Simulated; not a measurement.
This input was run:

```
crystal:
  lattice:
    - [0.0, 2.93, 2.93]
    - [2.93, 0.0, 2.93]
    - [2.93, 2.93, 0.0]
  atoms:
    - { symbol: Bi, position: [0.0, 0.0, 0.0] }
    - { symbol: F, position: [0.25, 0.25, 0.25] }
    - { symbol: F, position: [0.5, 0.5, 0.5] }
    - { symbol: F, position: [0.75, 0.75, 0.75] }
basis:
  precision: f64
  xc_grid: 2
kpoints:
  mp_grid: { grid: [4, 4, 4], shift: [0, 0, 0] }
hamiltonian:
  xc: pbe
  dispersion: none
  pseudopotentials: { kind: paw, source: dft, level: accurate }
magnetization:
  spin_polarized: false
scf:
  lower_state_search: "off"
  max_iter: 200
  occupations: { method: fixed }
  convergence: { dr2_threshold: "1e-10 eV" }
output: {}
gw:
  n_empty_bands: 324
  ecut_chi: 200
  ecutfock_ratio: 2
  qp_bands: [v10, c2]
  plasmon_pole_fit_frequency: 26.69
```

What do the quasiparticle corrections do to the gap?

The gap on the mesh goes from 3.83 eV in PBE to 5.28 eV, an opening of 1.45 eV. The valence top moves by −0.87 eV and the conduction bottom by +0.58 eV. A rigid shift nearly does: within 3 eV of the edges the corrections spread by only 0.25 eV among the filled and 0.24 eV among the empty levels.

These values hold for 324 empty bands and a screening cutoff of 200 eV on this mesh, not for the basis limit. Spin-orbit coupling is left out, which matters for Bi.

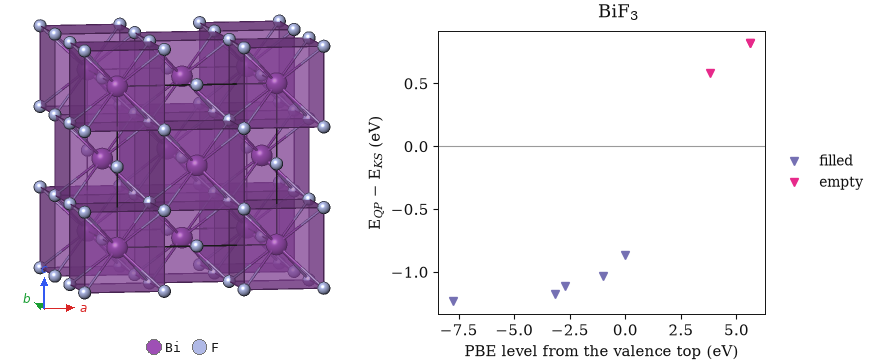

Quasiparticle corrections against the Kohn-Sham levels, at the k points for which they were computed. The structure is drawn too.
